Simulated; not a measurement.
System: CeSb, space group F-43m, 2 atoms in the cell, zincblende type.

```cif
data_structure
_symmetry_space_group_name_H-M 'F-43m'
_symmetry_Int_Tables_number 216
_cell_length_a 7.3918
_cell_length_b 7.3918
_cell_length_c 7.3918
_cell_angle_alpha 90.000
_cell_angle_beta 90.000
_cell_angle_gamma 90.000
_cell_volume 403.87
loop_
_atom_site_label
_atom_site_type_symbol
_atom_site_symmetry_multiplicity
_atom_site_Wyckoff_symbol
_atom_site_fract_x
_atom_site_fract_y
_atom_site_fract_z
_atom_site_occupancy
Ce1 Ce 4 a 0.00000 0.00000 0.00000 1
Sb1 Sb 4 d 0.25000 0.25000 0.75000 1
```

Level of theory: DFT PBE+U, scalar-relativistic, plane waves, PAW, Ueff = 5 eV on Ce f, spin-polarised, 6×6×6 k mesh, Gaussian smearing of 0.05 eV.

How will the Ce f shell be filled?

Counting eigenvalues over 0.6 as filled, Ce has 1 filled f state (f¹), 1 up and 0 down; the eigenvalues sum to 1.0.

The run may have settled in a state above the lowest, so this need not be the ground state. The structure was built from a prototype or by substitution, so it need not be a known phase.

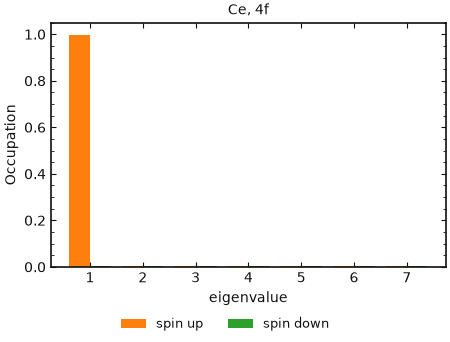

Eigenvalues of the local occupation matrix of the f shell (Löwdin-orthogonalised atomic projectors).

Cost: the PBE+U single point behind this (2 atoms in its input) took 13 s on 2 threads of Intel Xeon Platinum 8259CL (Skylake/Cascade Lake), with a peak memory of 0.48 GiB. The command was `dft run input.yaml --threads 2 --pin off --max-ram 2662MiB --backend cpu --events-out ev --progress --plain --runs-dir out`. The host was shared, and the program was a development build.
